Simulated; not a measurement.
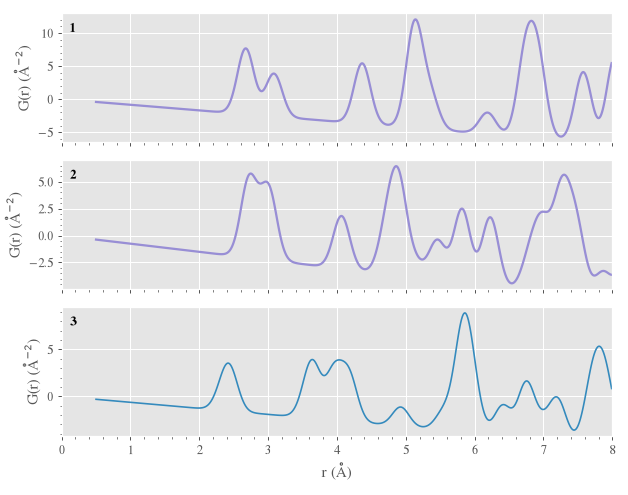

Computed X-ray G(r), with each pair weighted by the product of the atomic numbers (X-ray weights at Q = 0) and a uniform peak width σ = 0.12 Å. There is no Q-range truncation.

Candidate structures:

A. 
```cif
data_structure
_symmetry_space_group_name_H-M 'P 1'
_symmetry_Int_Tables_number 1
_cell_length_a 3.0932
_cell_length_b 3.0932
_cell_length_c 3.0932
_cell_angle_alpha 90.000
_cell_angle_beta 90.000
_cell_angle_gamma 90.000
_cell_volume 29.59
loop_
_atom_site_label
_atom_site_type_symbol
_atom_site_fract_x
_atom_site_fract_y
_atom_site_fract_z
_atom_site_occupancy
Si1 Si 0.00000 0.00000 0.00000 1
Si2 Si 0.50000 0.50000 0.50000 1
```

B. 
```cif
data_structure
_symmetry_space_group_name_H-M 'P6_3/mmc'
_symmetry_Int_Tables_number 194
_cell_length_a 2.7282
_cell_length_b 2.7282
_cell_length_c 5.1403
_cell_angle_alpha 90.000
_cell_angle_beta 90.000
_cell_angle_gamma 120.000
_cell_volume 33.13
loop_
_atom_site_label
_atom_site_type_symbol
_atom_site_symmetry_multiplicity
_atom_site_Wyckoff_symbol
_atom_site_fract_x
_atom_site_fract_y
_atom_site_fract_z
_atom_site_occupancy
Si1 Si 2 c 0.33333 0.66667 0.25000 1
```

C. 
```cif
data_structure
_symmetry_space_group_name_H-M 'Ia-3'
_symmetry_Int_Tables_number 206
_cell_length_a 6.7848
_cell_length_b 6.7848
_cell_length_c 6.7848
_cell_angle_alpha 90.000
_cell_angle_beta 90.000
_cell_angle_gamma 90.000
_cell_volume 312.33
loop_
_atom_site_label
_atom_site_type_symbol
_atom_site_symmetry_multiplicity
_atom_site_Wyckoff_symbol
_atom_site_fract_x
_atom_site_fract_y
_atom_site_fract_z
_atom_site_occupancy
Si1 Si 16 c 0.09943 0.09943 0.09943 1
```

Origins: A, the end point of a relaxation with DFT, RPBE, plane waves (420 eV) with PAW, scalar-relativistic; the starting structure was generated, so it need not be a known form of this composition; B, the end point of a relaxation with DFT, BLYP, plane waves (420 eV) with PAW, scalar-relativistic; the starting structure was generated, so it need not be a known form of this composition; C, the input geometry of an electronic-structure calculation (not necessarily at equilibrium).

Which PDF belongs to which candidate?

curve 1 is A (Si, first clear peaks at 2.68 Å (Si–Si) and 3.08 Å (Si–Si)); curve 2 is B (Si, first clear peaks at 2.75 Å (Si–Si) and 2.97 Å (Si–Si)); curve 3 is C (Si, first clear peaks at 2.42 Å (Si–Si) and 3.64 Å (Si–Si)).

Timing: 3 timed runs behind this took 0.92 to 8.8 s of wall time each, on 2 to 4 threads of various AMD EPYC and Intel Xeon processors. Of these: RPBE relaxation, 0.92 s on 2 threads; BLYP relaxation (2 atoms), 8.8 s on 2 threads. The times give a sense of scale, and aren't a controlled comparison. The hosts were shared, so the times are rough. The program was a development build.
